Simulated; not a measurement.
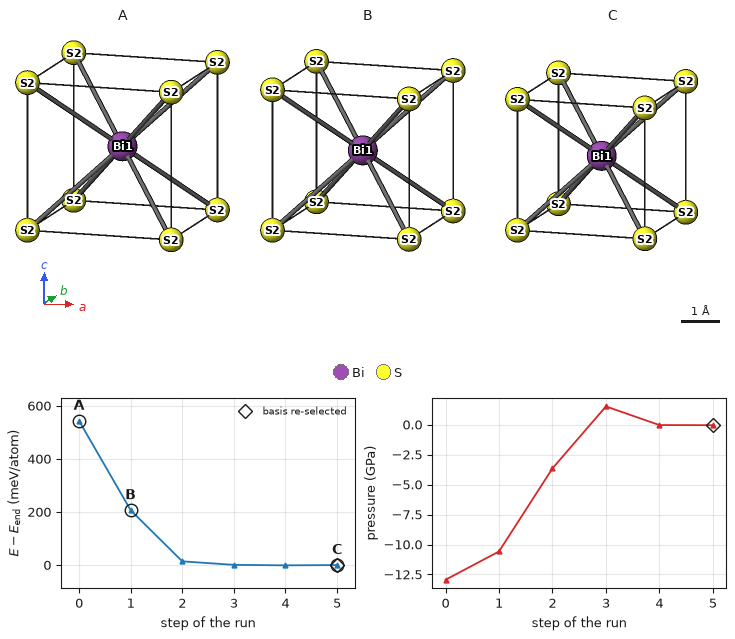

Frames of a relaxation of a crystal of BiS (a generated structure, set up in Pm-3m), marked on the history of the run. The picture is a ball-and-stick view of the cell of the calculation, seen slightly off an axis.

The run lets cell and atoms move.

Level of theory: Kohn-Sham DFT of a periodic cell, HSE03, built-in PAW.

The input:
```yaml
crystal:
  lattice:
    - [4.00294434, 0.0, 0.0]
    - [0.0, 4.00294434, 0.0]
    - [0.0, 0.0, 4.00294434]
  atoms:
    - { symbol: Bi, position: [0.5, 0.5, 0.5] }
    - { symbol: S, position: [0.0, 0.0, 0.0] }
hamiltonian:
  xc: { exchange: pbe, correlation: pbe, exx: { coeff: 0.25, omega: 0.3 } }
  pseudopotentials: { kind: paw }
kpoints:
  mp_grid: { grid: [4, 4, 4] }
scf:
  occupations: { method: fermi_dirac, width: 0.05 }
output:
  forces: true
  stress: true
  eigenvalues: true
  write_density: true
  write_potential: true
  elf: true
  volumetric_format: npy
relax:
  f_tol: 0.01
  max_steps: 40
  cell: { stress_tol: 0.05 }
```

Describe the path.

Answer. The energy falls by 543 meV per atom in 4 accepted moves (5 points after the start). All forces vanish by symmetry, so only the cell relaxes. Pressure: −12.94 GPa at the start and −0.04 GPa at the end. The SCF was repeated once at an unchanged geometry on a basis and grid sized afresh for the cell, which shifted the energy by 1.0 meV per atom at most. The atoms keep their places relative to the cell (all moves are under 0.005 Å). Cell: a = b = c 4.003 → 3.548 Å (−11.4 %). Volume −30.4 %. Near-neighbour distances that change, for instance: Bi1–S2 3.467 → 3.073 Å. The space group stays Pm-3m (No. 221). Energy changes below include the shifts from bases selected anew. From step 0 to 1: volume −13.9 %, energy −337 meV per atom. From step 1 to 5: volume −19.1 %, energy −207 meV per atom.

Limits of the set-up: the k-point mesh may be coarse for a cell with partly filled bands.

Cost: the HSE03 cell relaxation behind this (2 atoms in its input) took 38 s of wall time on one NVIDIA H100 GPU, with 2 threads of AMD EPYC 7R13 (Zen 3). The host was shared, so the time is rough. The program was a development build.
